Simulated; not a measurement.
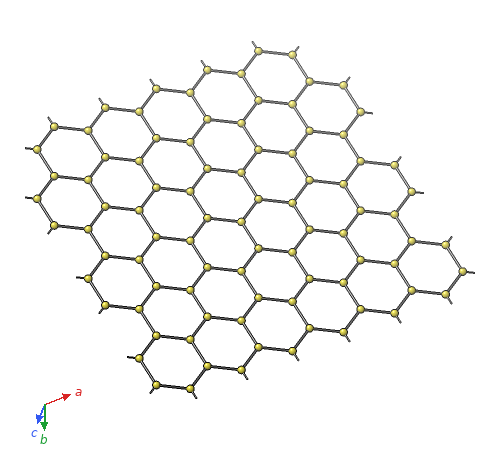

A cut-out of a periodic net derived from a crystal structure. Nodes are coloured by topological kind. One layer is drawn. Short stubs are edges that leave the cut-out.

Question: Classify the net: periodicity, connectivity, name.

Answer: A uninodal 3-connected, two-periodic (layers) net. It is the hcb net, known from graphene.

Question: Give point symbol and coordination sequence.

Answer: 6^3, sequence 3, 6, 9, 12, 15, 18.

The net was derived as follows. LuGe₂ (space group P6/mmm, No. 191): the geometry relaxed (final pressure about -8 GPa) with DFT, PAW plane waves, r2scan; the starting structure was generated, so it need not be a known form of this composition. Bonds are taken as Ge–Ge below 2.9 Å; Lu is left out of the net, as the electropositive filling of the structure. Simplification: prune 0- and 1-connected atoms, fold 2-connected ones into links. Ge is a 3-connected node.

Cost: the run behind this (3 atoms in its input) needed 28 s of wall time on 2 threads (processor not recorded). Command: `dft run input.yaml --threads 2 --pin off --max-ram 3584MiB --backend cpu --events-out ev --progress --plain --runs-dir out`. The program was a development build.
